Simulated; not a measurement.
```
Ag
1.0
     2.82001    0.00000    0.00000
     0.00000    2.82001    0.00000
     0.00000    0.00000    2.82001
Ag
1
Direct
  0.00000 0.00000 0.00000
```

Space group Pm-3m; set up as Ag, simple cubic; a generated structure, not necessarily the stable one; changed on purpose from its base cell (volume × 1.12); computed pressure about −6 GPa in this cell; computed without spin polarisation.

Level of theory: DFT, r2SCAN, plane waves (500 eV) with PAW, scalar-relativistic.

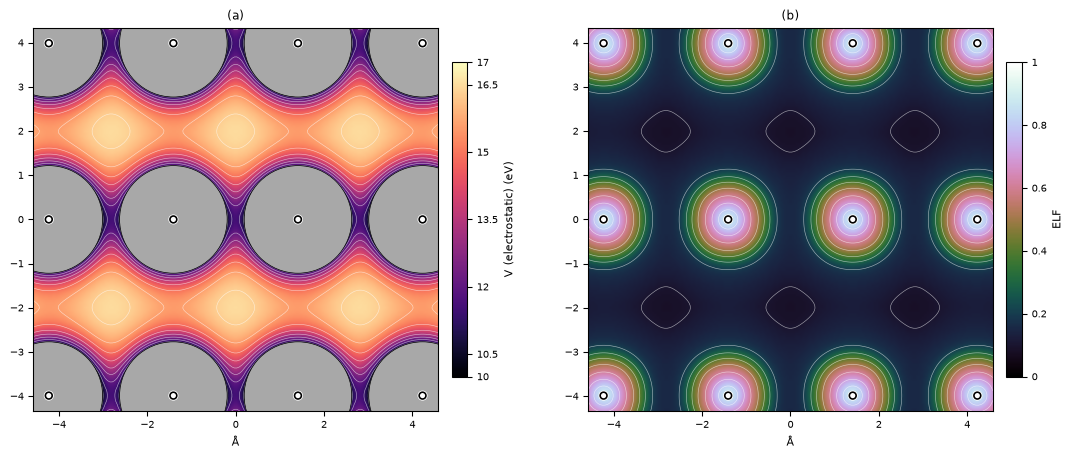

Ag. (a) electrostatic potential energy of an electron; (b) ELF on the (011) plane of the conventional cell. Circles mark the nuclei in the plane (Ag). Grey discs cover the atomic cores in the potential map.

Core electrons are frozen (PAW), and the valence fields are smoothed inside the atomic spheres.

What do the fields say about this system?

Answer. The plane passes through Ag nuclei.
Ag–Ag (2.82 Å): the ELF is about 0.15 at the midpoint (no localised pair shows between them).
The features right at Ag lie inside the PAW spheres, where the map follows smoothed inner orbitals and isn't to be read closely.
Outside the cores the potential energy rises away from the atoms and is highest about 2.4 Å from the nearest atoms; its zero is arbitrary.

The r2SCAN equation of state behind this took 7 s of wall time on one thread of Intel Xeon Platinum 8259CL (Skylake/Cascade Lake). The command was `dft run input.yaml --threads 1 --pin off --max-ram 3584MiB --backend cpu --events-out ev --progress --plain --runs-dir out`. The host was shared, so the time is rough. The program was a development build.
